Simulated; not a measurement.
System: TiCl₂, space group P4_2/mnm (No. 136) (cell built by us, not taken from a database).

The given structure:
```xyz
6
Lattice="6.0385 0.0000 0.0000 0.0000 6.0385 0.0000 0.0000 0.0000 3.6255" Properties=species:S:1:pos:R:3 pbc="T T T"
Ti    0.0000    0.0000    0.0000
Ti    3.0193    3.0193    1.8128
Cl    1.7880    1.7880    0.0000
Cl    4.2506    4.2506    0.0000
Cl    4.8072    1.2313    1.8128
Cl    1.2313    4.8072    1.8128
```

Input of one of the runs behind the figure:
```
crystal:
  lattice:
    - [6.0385446696, 0.0, 0.0]
    - [0.0, 6.0385446696, 0.0]
    - [0.0, 0.0, 3.6255125418]
  atoms:
    - { symbol: Ti, position: [0.0, 0.0, 0.0], spin: 1.0 }
    - { symbol: Ti, position: [0.5, 0.5, 0.5], spin: 1.0 }
    - { symbol: Cl, position: [0.2960930769, 0.2960930769, 0.0] }
    - { symbol: Cl, position: [0.7039069231, 0.7039069231, 0.0] }
    - { symbol: Cl, position: [0.7960930769, 0.2039069231, 0.5] }
    - { symbol: Cl, position: [0.2039069231, 0.7960930769, 0.5] }
basis:
  ecutwfc: 420
kpoints:
  mp_grid: { grid: [6, 6, 10] }
hamiltonian:
  xc: pbe
scf:
  occupations: { method: gaussian, width: 0.1 }
  lower_state_search: "off"
output:
  forces: true
  stress: true
  eigenvalues: true
  populations: true
magnetization:
  spin_polarized: true
relax:
  adjacent_minimum: "off"
  f_tol: 0.01
  max_steps: 60
  cell: { stress_tol: 0.05 }
```

Command:
```bash
dft run input.yaml --threads 1 --pin off --max-ram 2560MiB --backend cpu --events-out ev --progress --plain --runs-dir out
```

Calculation: several magnetic starts of one crystal ranked with cell and atoms relaxed in each order, signs over the magnetic atoms (u up, d down); plane-wave DFT of a periodic cell. Level: PBE.

cell charge 0 e; exact exchange fraction 0; potentials PAW default; wave cutoff 420 eV; k mesh 6x6x10; k shift none; occupation rule Gaussian; occupation width 0.1 eV.

Key: 1 = non-magnetic; 2 = ferromagnetic; 3 = antiferromagnetic (signs ud).

Predict the energy above the lowest of each magnetic start.

Among these starts the lowest is no. 2; the next, no. 3, is 24.3 meV/atom higher.

```json
{"magnetic start": "no. 1", "energy above the lowest (meV/atom)": "53.7", "largest site moment (μB)": "0.000", "final order": "non-magnetic"}
{"magnetic start": "no. 2", "energy above the lowest (meV/atom)": "0.0", "largest site moment (μB)": "1.478", "final order": "ferromagnetic"}
{"magnetic start": "no. 3", "energy above the lowest (meV/atom)": "24.3", "largest site moment (μB)": "1.343", "final order": "antiferromagnetic"}
```

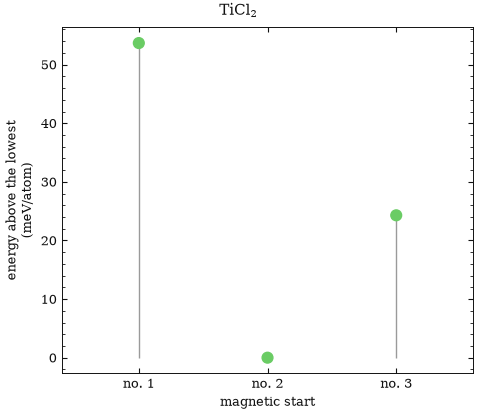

Time and hardware: 3 timed runs behind this (PBE cell relaxation; inputs of 6 atoms) took 90 s to 5.3 min of wall time each, on one thread of Arm Neoverse V1. The hosts were shared, and the program was a development build.
